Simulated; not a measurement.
# Single-point calculation of CdO

- system: CdO (P6₃mc, 4 atoms in the cell)
- method: DFT, r2SCAN, plane waves, PAW, no spin polarisation

The structure was built on a prototype by a generator. The geometry comes from this level: r2SCAN (a point of a series of strains). It belongs to a series of runs on one base structure; here: epitaxial_xy strain +1.5%. Figures and captions count atoms from 1; the log counts them from 0 in places.

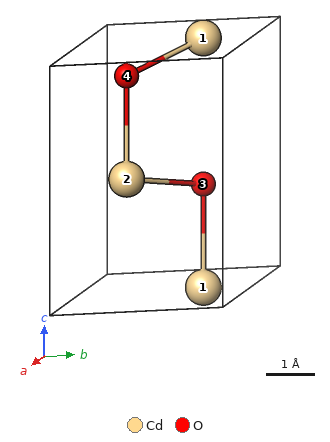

Figure 1. The structure (ball-and-stick view of the cell of the calculation, seen slightly off an axis; atoms are numbered from 1 in the order of the input). Near neighbours in the crystal (not all of them lie inside the picture): Cd has 4 O at 2.19 to 2.24 Å; O has 4 Cd at 2.19 to 2.24 Å.

**The input**
```yaml
crystal:
  lattice:
    - [3.7048206955, 0.0, 0.0]
    - [-1.8524103478, 3.2084688388, 0.0]
    - [0.0, 0.0, 5.4204034414]
  atoms:
    - { symbol: Cd, position: [0.3333333333, 0.6666666667, -0.0195433681] }
    - { symbol: Cd, position: [0.6666666667, 0.3333333333, 0.4804566319] }
    - { symbol: O, position: [0.3333333333, 0.6666666667, 0.3945433681] }
    - { symbol: O, position: [0.6666666667, 0.3333333333, 0.8945433681] }
kpoints:
  mp_grid: { grid: [12, 12, 4] }
  band_path:
    path:
      - [0.0, 0.0, 0.0]
      - [0.5, 0.0, 0.0]
      - [0.3333333333, 0.3333333333, 0.0]
      - [0.0, 0.0, 0.5]
      - [0.5, 0.0, 0.5]
      - [0.3333333333, 0.3333333333, 0.5]
      - [0.0, 0.0, -0.03833]
    npoints: 1
hamiltonian:
  xc: r2scan
scf:
  occupations: { method: fermi_dirac, width: 0.02 }
  n_extra_bands: 5
output:
  forces: true
  stress: true
  eigenvalues: true
```

Machine: 4 threads of Arm Neoverse N1, 60 GiB of memory available, shared host.

Command:
```bash
dft run input.yaml --threads 4 --pin off --max-ram 4608MiB --backend cpu --events-out ev --progress --plain --runs-dir out
```

**Output**
```
scf.n_extra_bands = 5 over 26 filled bands (N_el = 52.0): the run solves 31 bands
Engine: dft, aarch64-unknown-linux-gnu
Pseudopotentials: kind: paw
Pseudopotential: Cd, paw, valence charge 20, recommended cutoff 500 eV (meta_gga), Cd.paw
Pseudopotential: O, paw, valence charge 6, recommended cutoff 500 eV (meta_gga), O.paw
Functional definition: r2SCAN
  parameter k0 = 0.174
  parameter k1 = 0.065
  parameter a1 = 4.9479
  exchange = r2scan_x(k0 = k0, k1 = k1, a1 = a1)
  correlation = r2scan_c
Crystal: 4 atoms, lattice volume = 64.431 Å³
Basis set: ecut = 500 eV, 1651 PW (Γ), exchange–correlation on 120×120×160 points (64 copies of the dense FFT grid, shifted against one another)
Bands: 31, of which v1, the nominal top of the filled ones, is band 26 counted from 1 (25 counted from 0)
Symmetry: 12 space group operations
Space group: P63mc (ITA 186), of the structure as read, at distance tolerance 4.0e-5 Å
k-points: 57 of 576 (time reversal used)
Non-local potential: Cd, projectors of the file, l = 0: 3, l = 1: 2, l = 2: 2, l = 3: 1
Non-local potential: O, projectors of the file, l = 0: 2, l = 1: 2, l = 2: 1
PAW form: soft (Blöchl's): semilocal exchange-correlation on the pseudo side does not see the compensation charge
PAW frozen core: Cd, regenerated for the run's functional (the file was generated under x = pbe(κ = 0.804, μ = 0.2195149727645171), c = pbe(β = 0.06672455060314922))
PAW frozen core: O, regenerated for the run's functional (the file was generated under x = pbe(κ = 0.804, μ = 0.2195149727645171), c = pbe(β = 0.06672455060314922))
PAW one-centre angular grid: Cd, 590 points (default); XC on 160 Gauss nodes
PAW one-centre angular grid: O, 302 points (default); XC on 160 Gauss nodes
Initial density: superposition of atomic densities (neutral atoms: chi_scale 0, normalization atom), corrected by the library's trained network
Initial wavefunctions: pseudopotential atomic-orbital guess
Functional: x = r2scan, c = r2scan; τ floored in thin density (d = 2e-4 eV/Å³)
SCF iter   1: F=—  HF=-17672.996204 eV  |F-HF|=—  |Δ(HF+E_count)|=         —  Δρ=9.81e-3  dr2=5.56e-2  dr2_τ=1.14e-1  ethr=1.77e-3  ⟨swp⟩=5.6  Hψ=6631  notcnv=0
preconditioner: auto → Resta (q_TF=auto, 2.633 Å⁻¹)  ε∞=5.2  [insulator: Δε(μ)=0.322 eV  Ē_g=13.606 eV  σ=0.020 eV  W_gap=1.00  n_scr=22 (ndim 8)  ℏωp=27.8 eV  f_vac=0.129  D(μ)=0.00/eV (n_scr^D=0)  ε∞_Penn≈5.2]
SCF iter   2: F=—  HF=-17673.037738 eV  |F-HF|=—  |Δ(HF+E_count)|=   4.15e-2  Δρ=5.26e-3  dr2=9.03e-3  dr2_τ=2.33e-3  ethr=1.07e-4  ⟨swp⟩=2.9  Hψ=3585  notcnv=0  defer=55
SCF iter   3: F=—  HF=-17673.038641 eV  |F-HF|=—  |Δ(HF+E_count)|=   9.03e-4  Δρ=1.79e-3  dr2=1.63e-3  dr2_τ=2.24e-4  ethr=1.74e-5  ⟨swp⟩=2.0  Hψ=1947  notcnv=0  defer=55
SCF iter   4: F=—  HF=-17673.038670 eV  |F-HF|=—  |Δ(HF+E_count)|=   2.92e-5  Δρ=3.54e-4  dr2=5.02e-5  dr2_τ=8.97e-6  ethr=3.14e-6  ⟨swp⟩=2.0  Hψ=2171  notcnv=0  defer=55
SCF iter   5: F=—  HF=-17673.038721 eV  |F-HF|=—  |Δ(HF+E_count)|=   5.14e-5  Δρ=1.10e-4  dr2=8.16e-6  dr2_τ=4.92e-7  ethr=9.66e-8  ⟨swp⟩=2.8  Hψ=2854  notcnv=0  defer=55
SCF iter   6: F=—  HF=-17673.038725 eV  |F-HF|=—  |Δ(HF+E_count)|=   3.59e-6  Δρ=1.92e-5  dr2=2.57e-7  dr2_τ=1.96e-8  ethr=1.57e-8  ⟨swp⟩=2.0  Hψ=2738  notcnv=0  defer=55
SCF iter   7: F=-17673.038725 eV  HF=-17673.038725 eV  |F-HF|=3.84e-9  |Δ(HF+E_count)|=   1.37e-7  Δρ=5.59e-6  dr2=2.37e-8  dr2_τ=1.10e-9  ethr=1.92e-10  ⟨swp⟩=8.4  Hψ=6887  notcnv=0
SCF 1 converged in 7 iterations: F = -17673.038725 eV  dr2 = 2.37e-8
  greatest PAW one-centre occupation: 1.002 electrons in one spin orbital (limit 2), on the Cd atom at site 1 (counted from 0), in its partial waves of l = 1
NSCF: frozen V_eff on 7 k-points
SCF converged after 7 iterations
Free energy (F): -17673.038725 eV
Harris-Foulkes:  -17673.038725 eV  (|F-HF|=3.84e-9)
Internal energy: -17673.038718 eV  (E = F + TS)
E sigma→0 (E₀):  -17673.038721 eV
Entropy (-TS):   -0.000007 eV (-0.002 meV/atom)
Fermi energy:    8.821327 eV
--- Per-component energies (eV) ---
  E_band       = -937.775046
  E_kinetic    = 1361.561488
  E_local      = -7272.167291  (includes V_loc(G=0)·N_el)
  E_nonlocal   = 168.086469
  E_hartree    = 3329.185961
  E_xc         = -482.104869
  E_vxc        = -700.867086  (∫ρ·V_xc dr)
  E_paw        = -8534.841286  (= ΣΔE_a)
  E_vpaw       = -1200.644304  (= ΣTr[D̂ρ^β])
  E_aug_tail   = 0.001930  (compensation charges beyond the density's cutoff)
  E_vtau       = 47.881634  (kinetic-family band-sum trace: ∫τ·v_τ [+ j·A + Jᵃ·Aᵃ] dr)
  E_ewald      = -6241.567696
  E_core_change = -1.193423  (= ΣΔE_core)
  E_smearing   = -0.000007  (= −TS)
  E_closure    = -0.000000  (closes the sum)
  Σ components = -17673.038725   (vs F -17673.038725, Δ=0.00e0)
--- Forces (eV/Å), atoms counted from 1 ---
  atom   1  Cd    -0.00000000    -0.00000000    -0.00003417
  atom   2  Cd     0.00000000     0.00000000    -0.00003417
  atom   3  O      0.00000000     0.00000000    -0.00003608
  atom   4  O     -0.00000000    -0.00000000    -0.00003608
  max |Σ_I F_I| component: 1.40e-4 eV/Å
--- Stress (GPa, compression-positive) ---
       -0.250172      -0.000000      -0.000000
        0.000000      -0.250172      -0.000000
       -0.000000       0.000000      -0.023344
  P = ⅓ Tr σ = -0.1746 GPa (-1.746 kbar)
--- Band table (eV; the first three rows and the last of 57) ---
  k-point 0: bands = ["-94.1577", "-94.1572", "-54.3739", "-54.3649", "-54.3323", "-54.3323", "-54.3302", "-54.3302", "-9.1265", "-8.8094", "1.4780", "1.4780", "1.6109", "1.6109", "1.8154", "2.2376", "2.2376", "2.5503", "2.5503", "2.8312", "4.9109", "8.0884", "8.0884", "8.3842", "8.7064", "8.7064", "8.9184", "13.2610", "16.4145", "20.6853", "20.6853"]
  k-point 1: bands = ["-94.1576", "-94.1572", "-54.3725", "-54.3662", "-54.3320", "-54.3320", "-54.3305", "-54.3305", "-9.0733", "-8.8485", "1.4730", "1.4730", "1.5686", "1.5686", "1.7960", "2.3082", "2.3082", "2.3816", "2.5278", "2.5278", "5.5810", "7.5491", "8.1866", "8.1866", "8.6245", "8.6245", "10.0725", "12.7838", "17.0304", "20.6238", "20.6238"]
  k-point 2: bands = ["-94.1574", "-94.1574", "-54.3694", "-54.3694", "-54.3312", "-54.3312", "-54.3312", "-54.3312", "-8.9538", "-8.9538", "1.4985", "1.4985", "1.4985", "1.4985", "1.9114", "1.9114", "2.4406", "2.4406", "2.4406", "2.4406", "6.6193", "6.6193", "8.4137", "8.4137", "8.4137", "8.4137", "11.5786", "11.5786", "18.8507", "18.8507", "20.7294"]
  k-point 56: bands = ["-94.1573", "-94.1573", "-54.3693", "-54.3693", "-54.3335", "-54.3335", "-54.3332", "-54.3332", "-8.7736", "-8.7736", "1.7336", "1.7336", "1.9888", "1.9888", "2.2444", "2.2444", "2.3343", "2.3343", "2.9039", "2.9039", "5.3151", "5.3151", "6.3117", "6.3117", "8.0497", "8.0497", "16.1790", "16.1790", "16.2453", "16.2453", "16.2958"]
```

**File bands.tsv**
```
# k_distance	band_0	band_1	band_2	band_3	band_4	band_5	band_6	band_7	band_8	band_9	band_10	band_11	band_12	band_13	band_14	band_15	band_16	band_17	band_18	band_19	band_20	band_21	band_22	band_23	band_24	band_25	band_26	band_27	band_28	band_29	band_30
# fermi_ev = 8.821327
# lock_threshold_ev = 1e-6
# [0, 0, 0] at k_distance = 0.000000
# [0.5, 0, 0] at k_distance = 0.979156
# [0.3333333333, 0.3333333333, 0] at k_distance = 1.544473
# [0, 0, 0.5] at k_distance = 2.815004
# [0.5, 0, 0.5] at k_distance = 3.794160
# [0.3333333333, 0.3333333333, 0.5] at k_distance = 4.359476
# [0, 0, -0.03833] at k_distance = 5.650882
# levels_relative_to = fermi_ev
# free_energy_ev = -17673.038725
# largest_residual_norms_ev = 2.760e-4 3.136e-4 1.874e-4 2.018e-4 1.981e-4 2.073e-4 1.926e-4 2.152e-4 1.076e-4 1.184e-4 6.479e-4 6.938e-4 6.052e-4 6.816e-4 6.994e-4 7.610e-4 8.297e-4 7.926e-4 7.135e-4 8.016e-4 4.446e-4 4.850e-4 6.309e-4 8.009e-4 7.237e-4 8.243e-4 1.088e-3 1.247e-3 1.016e-3 1.782e-3 8.158e-4
0.000000	-102.979039	-102.978505	-63.195179	-63.186228	-63.153605	-63.153605	-63.151552	-63.151552	-17.947782	-17.630763	-7.343288	-7.343288	-7.210427	-7.210427	-7.005921	-6.583682	-6.583682	-6.270991	-6.270991	-5.990120	-3.910437	-0.732942	-0.732942	-0.437126	-0.114887	-0.114887	0.097034	4.439655	7.593166	11.863985	11.863985
0.979156	-102.978745	-102.978575	-63.191952	-63.188973	-63.156316	-63.154985	-63.154720	-63.152030	-17.679676	-17.580582	-7.188060	-7.038081	-6.721524	-6.647007	-6.636838	-6.517709	-6.407095	-6.274114	-6.212987	-6.115407	-3.676273	-3.239996	-2.295112	-2.107022	-1.063650	-1.035775	4.785902	5.988847	7.402906	7.989243	9.978358
1.544473	-102.978651	-102.978651	-63.190432	-63.190432	-63.156006	-63.155018	-63.155018	-63.152983	-17.611599	-17.611599	-7.163959	-6.851437	-6.851437	-6.613439	-6.547251	-6.547251	-6.435945	-6.266111	-5.964829	-5.964829	-3.414756	-3.276136	-3.276136	-1.755329	-1.584505	-1.584505	6.356756	6.356756	7.055833	8.507276	10.391539
2.815004	-102.978765	-102.978765	-63.190708	-63.190708	-63.152575	-63.152575	-63.152575	-63.152575	-17.775113	-17.775113	-7.322875	-7.322875	-7.322875	-7.322875	-6.909937	-6.909937	-6.380754	-6.380754	-6.380754	-6.380754	-2.202063	-2.202063	-0.407658	-0.407658	-0.407658	-0.407658	2.757270	2.757270	10.029343	10.029343	11.908122
3.794160	-102.978663	-102.978663	-63.190678	-63.190678	-63.155437	-63.155437	-63.153376	-63.153376	-17.613741	-17.613741	-7.197709	-7.197709	-6.831485	-6.831485	-6.614887	-6.614887	-6.349933	-6.349933	-6.157978	-6.157978	-3.668844	-3.668844	-1.523029	-1.523029	-0.908007	-0.908007	5.332287	5.332287	7.125569	7.125569	10.744968
4.359476	-102.978644	-102.978644	-63.190672	-63.190672	-63.154779	-63.154779	-63.154492	-63.154492	-17.594970	-17.594970	-7.087709	-7.087709	-6.832577	-6.832577	-6.576887	-6.576887	-6.487010	-6.487010	-5.917446	-5.917446	-3.506203	-3.506203	-2.509676	-2.509676	-0.771627	-0.771627	7.357673	7.357673	7.424016	7.424016	7.474448
5.650882	-102.979033	-102.978504	-63.195146	-63.186262	-63.153596	-63.153596	-63.151557	-63.151557	-17.946429	-17.631688	-7.343545	-7.343545	-7.211567	-7.211567	-7.006818	-6.581804	-6.581804	-6.271436	-6.271436	-6.005741	-3.889369	-0.730484	-0.730484	-0.492880	-0.116865	-0.116865	0.161169	4.427755	7.607832	11.861654	11.861654
```

**Summary**

| quantity | value |
| --- | --- |
| outcome | converged |
| space group (tolerance 0.01 Å) | P6₃mc (186) |
| electrons treated | 52 |
| free energy | −17673.0387 eV |
| Fermi energy | 8.821 eV |
| band gap | 0.21 eV |
| pressure | −0.17 GPa |
| largest force (length of the vector) | under 0.001 eV/Å |
| wall time | 11 s (CPU time 42 s) |
| peak memory | 0.51 GiB |
